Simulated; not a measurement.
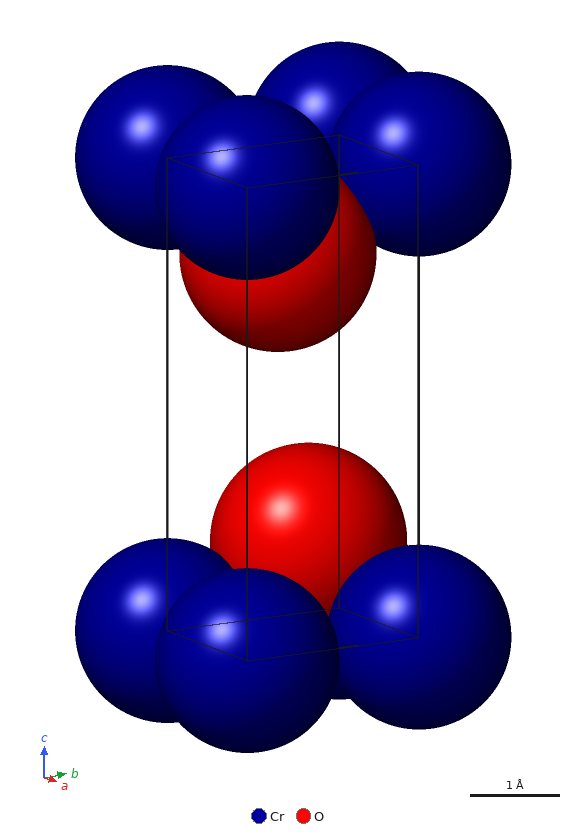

The structure above is drawn in space-filling style and viewed slightly off an axis. The conventional unit cell is outlined; an atom on or near a face, edge or corner is repeated at each equivalent position.

CrO2, cadmium iodide (CdI₂, 1T) type, space group P-3m1 (No. 164), a = 2.893 Å, b = 2.893 Å, c = 5.365 Å, α = 90.00°, β = 90.00°, γ = 120.00°. Its origin is a structure type filled with these elements by a generator (whether the compound takes this form wasn't checked). Earlier steps of the study, as a rule a relaxation of our own, may have changed the cell and positions, so they can lie some per cent off the listed ones. The program was used for an electronic-structure calculation on it.

This one geometry was computed with an electronic-structure code (DFT, plane waves, PAW) at five levels of theory: PBE with spin-orbit coupling, LDA, PBE, PBEsol and r2SCAN.

Which level gives the highest pressure at this volume, and what does that say about its equilibrium volume?

Answer. Highest: PBE with spin-orbit coupling (0.0 GPa) and PBE (0.0 GPa), which points to the largest equilibrium volume. Lowest, with the smallest volume: LDA (-10.7 GPa). Levels within 0.5 GPa of each other can't be told apart.

How does the band gap change with the level of theory?

Answer. All levels give a metal.

Collect the results in a table.

Answer.
| level | cutoff (eV) | k-mesh of the run's cell | gap (eV) | pressure (GPa) | absolute moment (μB/atom) |
| --- | --- | --- | --- | --- | --- |
| PBE with spin-orbit coupling | 420 | 14×14×6 | metal | 0.0 | 0.75 |
| LDA | 420 | 14×14×6 | metal | -10.7 | 0.72 |
| PBE | 420 | 14×14×6 | metal | 0.0 | 0.75 |
| PBEsol | 420 | 14×14×6 | metal | -5.5 | 0.75 |
| r2SCAN | 500 | 14×14×6 | metal | -3.7 | 0.82 |

Gaps are taken on the k-mesh, the band path or extra points of each run.

Wall-clock times with 3 atoms in the input: PBEsol single point, 6.5 s; LDA single point, 6.9 s; PBE single point, 8.6 s; r2SCAN single point, 22 s; PBE single point with spin-orbit coupling, 3.3 min. They ran on 2 threads of Arm Neoverse V1. Launch command: `dft run input.yaml --threads 2 --pin off --max-ram 2662MiB --backend cpu --events-out ev --progress --plain --runs-dir out`. The times give a sense of scale, and aren't a controlled comparison. The hosts were shared, so the times are rough. The program was a development build.
